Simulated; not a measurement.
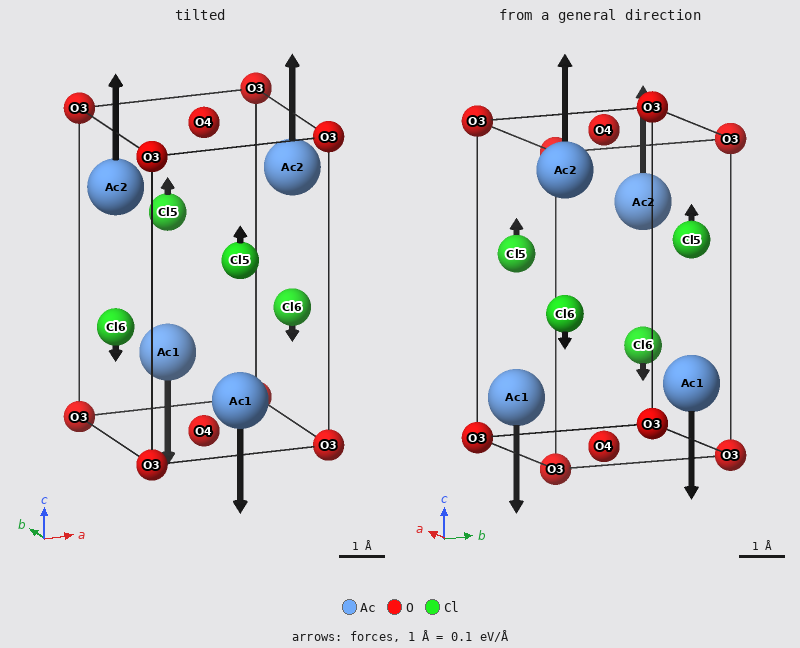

A spheres-only rendering, viewed slightly off an axis and from a general direction. The edges of the simulation cell are marked. The arrows are the computed forces on the atoms.

System: AcClO. Results below were computed with an electronic-structure code, DFT PBEsol, scalar-relativistic, plane waves, PAW; the settings were plane-wave cutoff 600 eV, k-grid 6×6×4, Gaussian smearing of 0.05 eV, no spin polarisation.

### Would an optimiser stop at this geometry?

No. The atoms still feel forces of up to about 0.2 eV/Å, far above a usual threshold of 0.01 to 0.03 eV/Å.

### Which atom is pushed hardest?

Ac1 and Ac2, about 0.2 eV/Å.

The starting point was a structure type known for this compound. Earlier steps of the study, as a rule a relaxation of our own, may have changed the cell and positions, so they can lie some per cent off the listed ones. A calculation with the program used it as input.

Time and hardware: a run of the PBEsol single point behind this (6 atoms in its input) took 6.9 s of wall time on 4 threads of Intel Xeon Platinum 8375C (Ice Lake), with a peak memory of 0.91 GiB. The host was shared, and the program was a development build.
